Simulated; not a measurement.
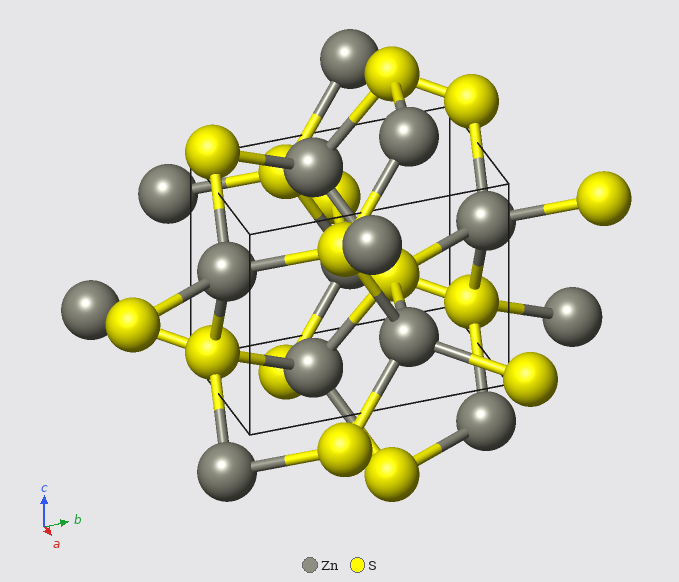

Shown here is a ball-and-stick view of the crystal, taken slightly off an axis. The conventional unit cell is drawn as a box. Neighbours across the faces are drawn wherever a bond reaches them.

ZnS, space group P3_221 (No. 154), a = 6.077 Å, b = 6.077 Å, c = 3.700 Å, α = 90.00°, β = 90.00°, γ = 120.00°. It goes back to a structure type filled with these elements by a generator (whether the compound takes this form wasn't checked). Earlier steps of the study may have refined or changed the cell and positions. It went into a calculation with the program.

This one geometry was computed with an electronic-structure code (DFT, plane waves, PAW) at four levels of theory: r2SCAN, HSE06, PBEsol and PBE.

**Which level gives the highest pressure at this volume, and what does that say about its equilibrium volume?**

Highest: PBE (0.0 GPa), which points to the largest equilibrium volume. Lowest, with the smallest volume: PBEsol (-3.6 GPa). Levels within 0.5 GPa of each other can't be told apart.

**How does the band gap change with the level of theory?**

PBEsol: a gap of 1.77 eV, indirect; PBE: a gap of 1.88 eV, indirect; r2SCAN: a gap of 2.46 eV, indirect; HSE06: a gap of 3.10 eV, direct.

**Collect the results in a table.**

| level | cutoff (eV) | k-mesh of the run's cell | gap (eV) | pressure (GPa) |
| --- | --- | --- | --- | --- |
| r2SCAN | 500 | 6×6×8 | 2.46 | -2.1 |
| HSE06 | 420 | 3×3×6 | 3.10 | -0.9 |
| PBEsol | 420 | 6×6×8 | 1.77 | -3.6 |
| PBE | 420 | 6×6×8 | 1.88 | 0.0 |

Gaps are taken on the k-mesh, the band path or extra points of each run.

Wall times with 6 atoms in the input: PBE single point, 3.1 min; PBEsol single point, 3.2 min; r2SCAN single point, 4.4 min; HSE06 single point, 16 min. They ran on one thread of Arm Neoverse V1. Launch command: `dft run input.yaml --threads 1 --pin off --max-ram 2560MiB --backend cpu --events-out ev --progress --plain --runs-dir out`. Each time covers all that its run computed. The hosts were shared, so the times are rough. The program was a development build.
